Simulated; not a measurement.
The calculation's input:

```
crystal:
  lattice:
    - [0.0, 2.0188684521, 1.9381137141]
    - [2.0188684521, 0.0, 1.9381137141]
    - [2.0188684521, 2.0188684521, 0.0]
  atoms:
    - { symbol: Al, position: [0.0, 0.0, 0.0] }
    - { symbol: "N", position: [0.5, 0.5, 0.5] }
kpoints:
  mp_grid: { grid: [10, 10, 10] }
  band_path:
    path:
      - [0.0, 0.0, 0.0]
      - [0.5, 0.0, 0.5]
      - [0.625, 0.25, 0.625]
      - [0.375, 0.375, 0.75]
      - [0.5, 0.5, 0.5]
      - [0.5, 0.25, 0.75]
      - [0.5, 0.5, 0.0]
    npoints: 1
hamiltonian:
  xc: r2scan
scf:
  occupations: { method: fixed }
  n_extra_bands: 4
output:
  forces: true
  stress: true
  eigenvalues: true
  write_density: true
  write_potential: true
  elf: true
  volumetric_format: npy
```

Launched as:

```sh
dft run input.yaml --threads 2 --pin off --max-ram 29491MiB --backend cpu --events-out ev --progress --plain --runs-dir out
```

Below, planes, directions and counts refer to the conventional cell (a = 2.86 Å, b = 2.86 Å, c = 3.88 Å, α = 90.00°, β = 90.00°, γ = 90.00°).

Space group I4/mmm; started from the rocksalt prototype, which need not be the ambient phase; changed on purpose from its base cell (uniaxial z strain -4.0%); computed pressure about 13 GPa in this cell.

These are results of an electronic-structure code, DFT, r2SCAN, plane waves, PAW, not measurements.

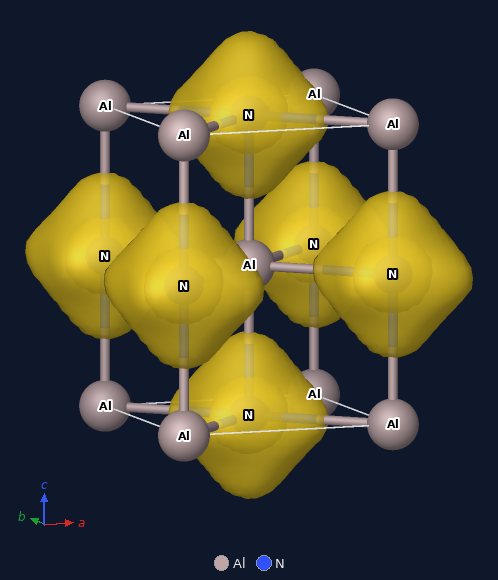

AlN. Isosurface of the ELF at 0.75 (yellow), seen slightly off an axis. Only the valence region is drawn (cores and ρ < 0.01 e/Å³ removed). Sticks mark near contacts.

In a PAW calculation such maps are meaningful between the atoms, not at the nuclei.

Identify the bonds, lone pairs and shells in this picture.

The surface consists of two regions on N in which the atom's valence shell and bonds are merged, counted in one cell of 4 atoms. Regions shared between cells count once.

Values along some short contacts:
Al–N (1.94 Å): the ELF peaks at about 0.85 in the valence shell of N, 0.7 Å from its nucleus, and is about 0.80 at the midpoint. Al–N (2.02 Å): the ELF peaks at about 0.85 in the valence shell of N, 0.7 Å from its nucleus, and is about 0.80 at the midpoint.

The r2SCAN single point behind this (2 atoms in its input) took 1.4 s of wall time on 2 threads of AMD EPYC 7R13 (Zen 3), with a peak memory of 0.47 GiB. The host was shared with other jobs. The program was a development build.
